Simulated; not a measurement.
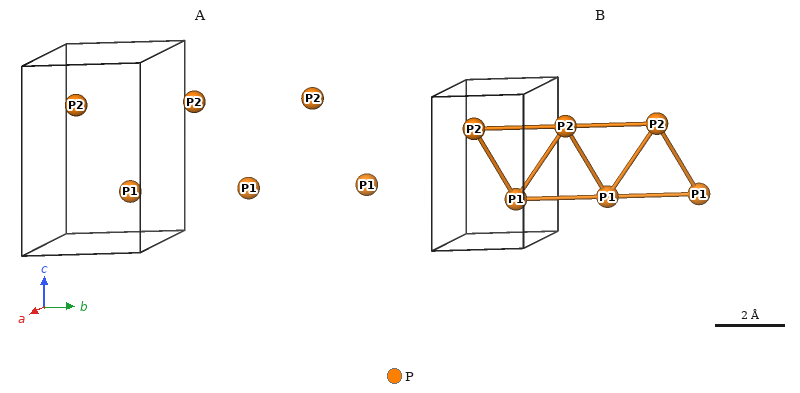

Two geometries of solid P (built on the hcp_194 type) (coarse preliminary run), drawn at one scale. One is the start of a relaxation, the other its converged end. A ball-and-stick model of the cell of the calculation, repeated 1 × 3 × 1 with one cell outlined, seen slightly off an axis.

Method: DFT PBE, scalar-relativistic, plane waves, PAW. Settings: plane-wave cutoff 420 eV; k-point mesh 6 × 6 × 4; occupations gaussian; smearing width 0.1 eV; no spin polarisation; cell and atoms relaxed; force threshold 0.04 eV/Å; at most 70 steps.

**Which geometry has the lower energy?**

Structure B is the relaxed one. Case: hcp type (P6_3/mmc, No. 194). The atoms keep their places relative to the cell (all moves are under 0.005 Å). The drawn cell changes as follows: a = b 3.495 → 2.706 Å (−22.6 %), c 5.673 → 4.605 Å (−18.8 %); the volume changes by −51.3 %. Some distances before and after: P1–P1 3.495 → 2.706 Å, P1–P2 3.481 → 2.783 Å. The space group stays P6_3/mmc (No. 194). Over 7 accepted moves (9 points after the start) the energy falls by 1446 meV per atom. All forces vanish by symmetry, so only the cell relaxes. The pressure goes from −15.96 to 0.00 GPa. The line search rejected the trial step at point 6 of the run, counted from 0. The SCF was repeated once at an unchanged geometry on a basis and grid sized afresh for the cell, which shifted the energy by 0.4 meV per atom at most. The run took of the order of 9 core-seconds on a shared host.
